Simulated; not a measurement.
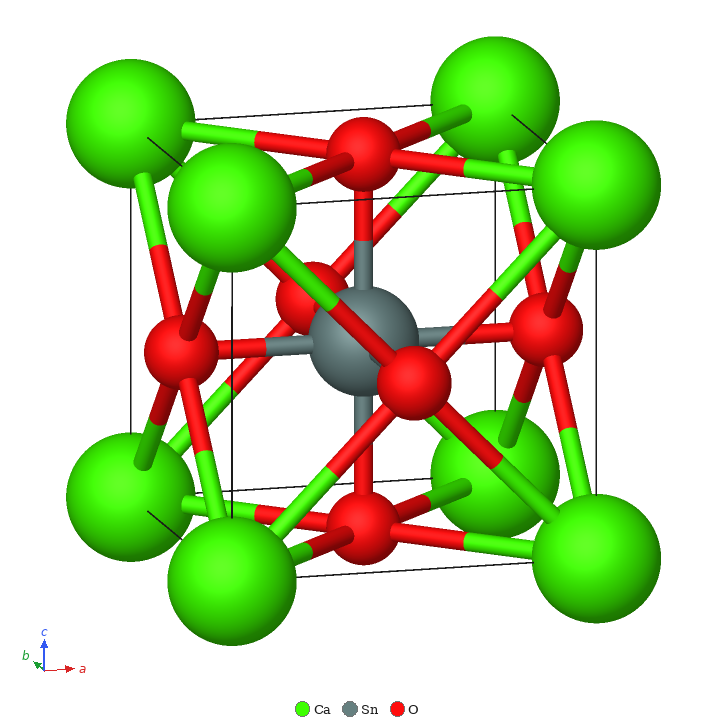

An orthographic ball-and-stick view of the structure, slightly off an axis. Thin lines show the unit cell, with boundary atoms drawn in all their periodic places.

CaSnO₃, a = 3.956 Å, b = 4.017 Å, c = 4.017 Å, α = 90.00°, β = 90.00°, γ = 90.00°. Strictly the space group is P4/mmm (No. 123, within 0.01 Å). It is a distorted form of a primitive cubic structure, space group Pm-3m (No. 221) within 0.25 Å: cubic perovskite. The model was built from a structure type filled with these elements by a generator (whether the compound takes this form wasn't checked). The cell was then strained or its atoms displaced on purpose. An electronic-structure calculation with the program was run on it.

This one geometry was computed with an electronic-structure code (DFT, plane waves, PAW) at three levels of theory: r2SCAN, HSE06 and PBE. It was relaxed with r2SCAN and then strained.

### Which level gives the highest pressure at this volume, and what does that say about its equilibrium volume?

Highest: PBE (8.2 GPa), which points to the largest equilibrium volume. Lowest, with the smallest volume: r2SCAN (2.7 GPa) and HSE06 (2.2 GPa). Levels within 0.5 GPa of each other can't be told apart.

### How does the band gap change with the level of theory?

PBE: a gap of 2.04 eV, indirect; r2SCAN: a gap of 2.81 eV, indirect; HSE06: a gap of 3.76 eV, indirect.

### Collect the results in a table.

| level | cutoff (eV) | k-mesh of the run's cell | gap (eV) | pressure (GPa) |
| --- | --- | --- | --- | --- |
| r2SCAN | 500 | 6×6×6 | 2.81 | 2.7 |
| HSE06 | 420 | 4×4×4 | 3.76 | 2.2 |
| PBE | 420 | 6×6×6 | 2.04 | 8.2 |

Gaps are taken on the k-mesh, the band path or extra points of each run.

Wall time of the runs with 5 atoms in the input: PBE single point, 2.9 s; r2SCAN single point, 6.9 s; HSE06 single point, 48 s. They ran on 4 threads of Arm Neoverse N1. Launch command: `dft run input.yaml --threads 4 --pin off --max-ram 4608MiB --backend cpu --events-out ev --progress --plain --runs-dir out`. Each time covers all that its run computed. The hosts were shared, and the program was a development build.
